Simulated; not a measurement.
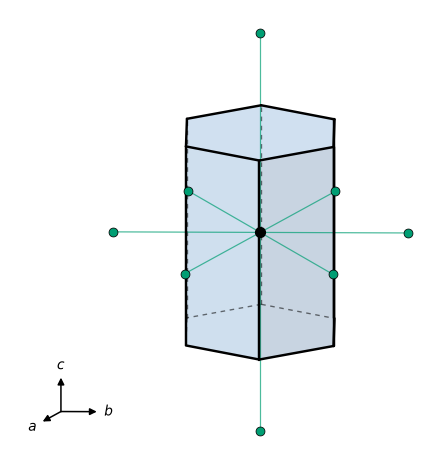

Crystal: GaN, coordinates from a relaxation with DFT, r2SCAN+rVV10, plane waves, PAW; the starting structure was generated, so it need not be a known form of this composition. The Wigner–Seitz cell of the crystal's lattice, with lines to the lattice points that define its faces. The drawing is computed from the coordinates (standard cell, symmetry found to 0.002 Å).

a = 3.301 Å, b = 3.301 Å, c = 4.706 Å, α = 90.00°, β = 90.00°, γ = 120.00°; space group P6₃/mmc (No. 194).

What is the cell's combinatorial type?

Answer. A hexagonal prism: 8 faces (6 with 4 edges, 2 with 6 edges), 18 edges, 12 vertices. Its volume is that of the primitive cell, 44.4 Å³.

Which lattice vectors do the faces bisect?

Answer.
```csv
example,length (Å),faces,edges of each,area (Å²)
a + b,3.30,6,4,9.0
c,4.71,2,6,9.4
```

Timing: the r2SCAN+rVV10 relaxation behind this (4 atoms in its input) took 37 s of wall time on 2 threads of Arm Neoverse N1, with a peak memory of 0.53 GiB. The host was shared, and the program was a development build.
